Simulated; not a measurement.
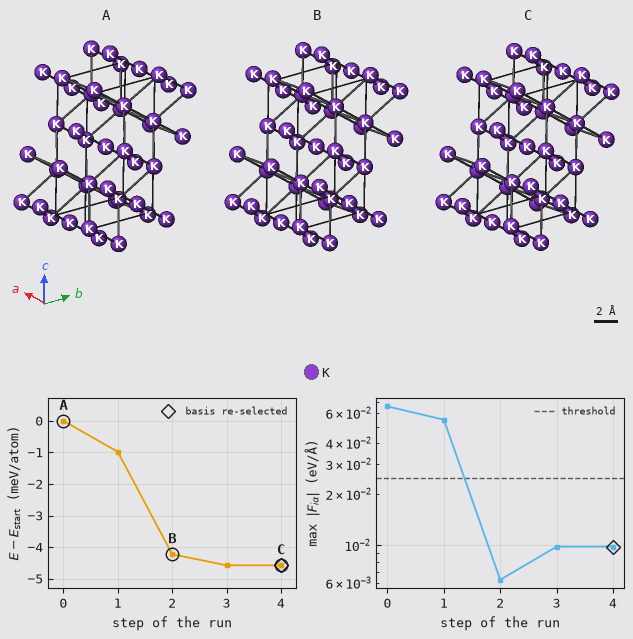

Frames of a relaxation of crystalline K (a generated structure, set up in P1) (coarse preliminary run), marked on the history of the run. A ball-and-stick model of the cell of the calculation, seen from a free direction.

Theory: DFT PBE, scalar-relativistic, plane waves, PAW.

Input file:
```yaml
crystal:
  lattice:
    - [0.0365972114, 0.0546049055, -4.4180477784]
    - [3.7797289351, -6.4911658653, 0.0484710961]
    - [-11.5768212606, -6.628364182, 0.1708490488]
  atoms:
    - { symbol: K, position: [0.5122494314, 0.9963464499, 1.0004204742] }
    - { symbol: K, position: [0.4850293662, 0.5031617228, 0.4954861887] }
    - { symbol: K, position: [0.996903039, 0.5035361402, 0.8315984204] }
    - { symbol: K, position: [0.0059428934, 0.0172487897, 0.3332772288] }
    - { symbol: K, position: [1.0053086517, -0.0093173687, 0.6733484193] }
    - { symbol: K, position: [-0.0054333816, 0.489024266, 0.1658692686] }
basis:
  ecutwfc: 420
kpoints:
  mp_grid: { grid: [6, 4, 2] }
hamiltonian:
  xc: pbe
scf:
  occupations: { method: gaussian, width: 0.2 }
  lower_state_search: "off"
output:
  forces: true
  stress: true
  eigenvalues: true
relax:
  adjacent_minimum: "off"
  f_tol: 0.025
  max_steps: 60
  cell: { stress_tol: 0.25 }
```

Run as
```bash
dft run input.yaml --threads 1 --pin off --max-ram 2560MiB --backend cpu --events-out ev --progress --plain --runs-dir out
```

**What happens along the run?**

The energy falls by 4.6 meV per atom in 3 accepted moves (4 points after the start). The largest force component goes from 0.066 to 0.0098 eV/Å. Pressure: 0.04 GPa at the start and 0.00 GPa at the end. At 1 point the geometry stayed and the basis and grid were re-selected for the new cell (energy shift of less than 0.05 meV per atom at most each time). The largest move relative to the cell is that of K4, 0.15 Å along −b. Cell: a 4.419 → 4.515 Å (+2.2 %), b 7.512 → 7.650 Å (+1.8 %), c 13.341 → 12.904 Å (−3.3 %), α 90.4° → 89.7°, β 91.5° → 90.3°, γ 90.7° → 90.0°. Volume +0.7 %. Among the contacts that change: K4–K5 4.543 → 4.309 Å, K4–K6 4.203 → 4.392 Å, K4–K6 (another image) 4.538 → 4.362 Å, K3–K5 4.238 → 4.393 Å. Bond angles that change, for instance: K5–K4–K6 125.0° → 118.3°, K3–K6–K4 123.9° → 118.4°, K3–K5–K4 115.9° → 120.1°. The space group stays P1 (No. 1). Cost: 4.5 min on 1 thread of Arm Neoverse N1, with other jobs on the host, peak memory 0.63 GiB. From step 0 to 2: K4 moves most (0.12 Å), volume +0.5 %, energy −4.2 meV per atom. From step 2 to 4: K4 moves most (0.03 Å), volume +0.2 %, energy −0.4 meV per atom.
